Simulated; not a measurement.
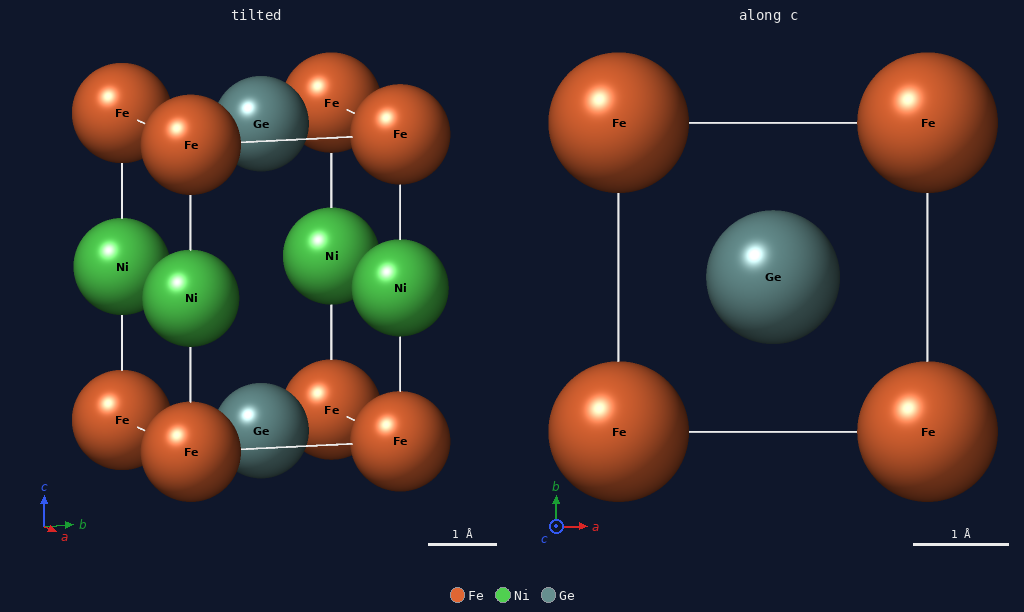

Spheres-only drawing of the structure, looking slightly off an axis and along the c axis. The conventional unit cell is outlined; an atom on or near a face, edge or corner is repeated at each equivalent position. Cell: a = 3.28 Å, b = 3.28 Å, c = 4.62 Å, α = 90.00°, β = 90.00°, γ = 90.00°.

The cell started as a random cell made by a generator, so it need not be a real form of the compound. Earlier steps of the study, as a rule a relaxation of our own, may have changed the cell and positions, so they can lie some per cent off the listed ones. It was the input of a calculation with the program.

What can be read from this drawing?

Answer. The formula is FeNiGe. Space group P4/mmm (No. 123), lattice primitive tetragonal. The cell comprises 1 formula unit: 1 Fe, 1 Ni, 1 Ge.

All computed values are from the program, DFT PBE, scalar-relativistic, plane waves, PAW. Settings: plane-wave cutoff 420 eV, Brillouin-zone sampling on a 14×14×10 mesh, Gaussian smearing of 0.1 eV, collinear spins.

Which atoms carry magnetic moments in this run, and how do they order?

Answer. The state reached is ferromagnetic. Sizes: Fe 1.9 μB and Ni 0.9 μB; net moment 2.8 μB in the run's cell of 3 atoms.

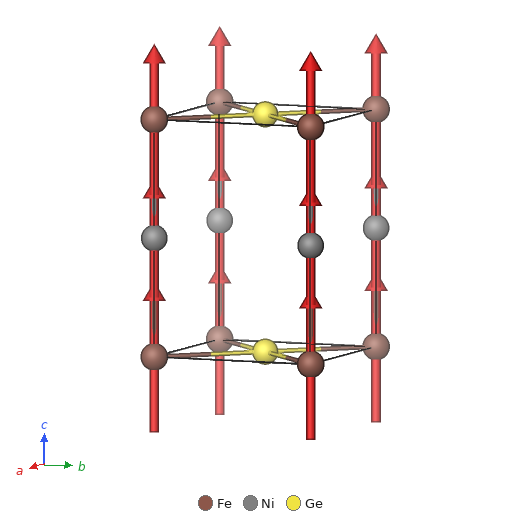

Site moments above 0.25 μB as arrows, small induced ones on non-metal atoms left out (red along the largest or up, blue against, purple across). The run's cell of 3 atoms is drawn.

How large a gap does the method give, if there is one?

Answer. No gap: in this calculation bands cross the Fermi level.

What does a Bader analysis give?

Answer. Fe +0.01 e; Ni +0.01 e; Ge -0.02 e.

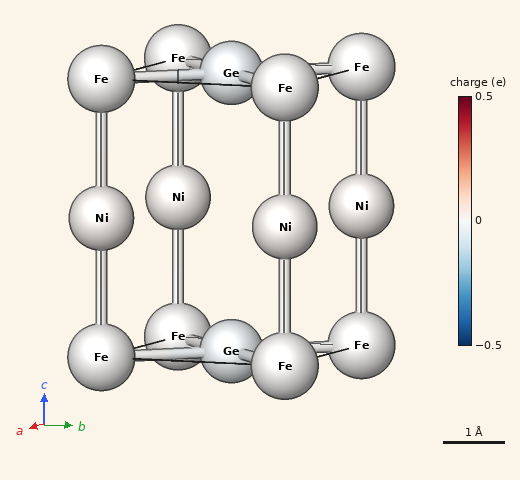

The atoms coloured by those charges. The run's cell of 3 atoms is drawn.

Are forces and stress small enough to call this relaxed?

Answer. Yes. All forces vanish to within 0.01 eV/Å. The pressure is 0.0 GPa, close to zero.

Timing: the run behind this (3 atoms in its input, 2 SCF iterations) took 1.9 min (wall time) on one thread of Arm Neoverse V1, with a peak memory of 0.7 GiB. Command: `dft run input.yaml --threads 1 --pin off --max-ram 2560MiB --backend cpu --events-out ev --progress --plain --runs-dir out`. The host was shared, so the time is rough. The program was a development build.
